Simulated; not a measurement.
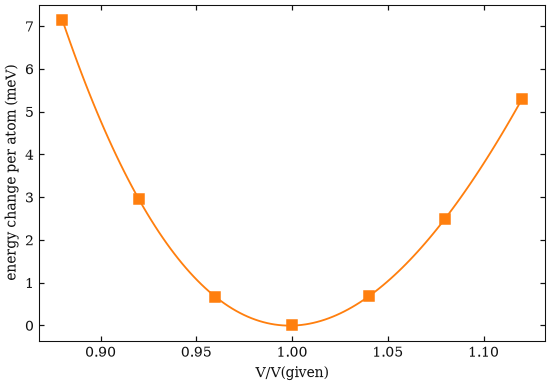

The figure shows the energy change per atom against V/V(given) for K, space group Fd-3m (No. 227).

Starting cell:
```yaml
crystal:
  lattice:
    - [0.00000, 4.81781, 4.81781]
    - [4.81781, 0.00000, 4.81781]
    - [4.81781, 4.81781, 0.00000]
  atoms:
    - { symbol: K, position: [0.12500, 0.12500, 0.12500] }
    - { symbol: K, position: [0.87500, 0.87500, 0.87500] }
```

How it was computed, with an electronic-structure code: plane-wave DFT, scalar-relativistic PAW made under PBE with cores redone for the functional, no dispersion; the given relaxed cell is scaled uniformly, energy at zero smearing counts from the unscaled cell, pressure at the given Fermi-Dirac smearing is positive in compression. Level: PBE, no spin polarisation.

- wave cutoff: 420 eV
- smearing width: 0.1 eV
- k mesh: 9×9×9

V(given) is 111.83 Å³/atom.

From this curve and the settings, what does the calculation give for the pressure at the same points?

The pressure falls from 0.19 GPa at V/V(given) 0.88 to −0.11 GPa at 1.12, and changes sign near 1.00.

| V/V(given) | pressure (GPa) |
| --- | --- |
| 0.88 | 0.19 |
| 0.92 | 0.12 |
| 0.96 | 0.05 |
| 1.00 | 0.00 |
| 1.04 | −0.04 |
| 1.08 | −0.08 |
| 1.12 | −0.11 |

Run times: 7 timed runs behind this (PBE equation of state; inputs of 2 atoms) took 6 to 8.7 s of wall time each (median 7.2 s), on one thread (processor not recorded). The program was a development build.
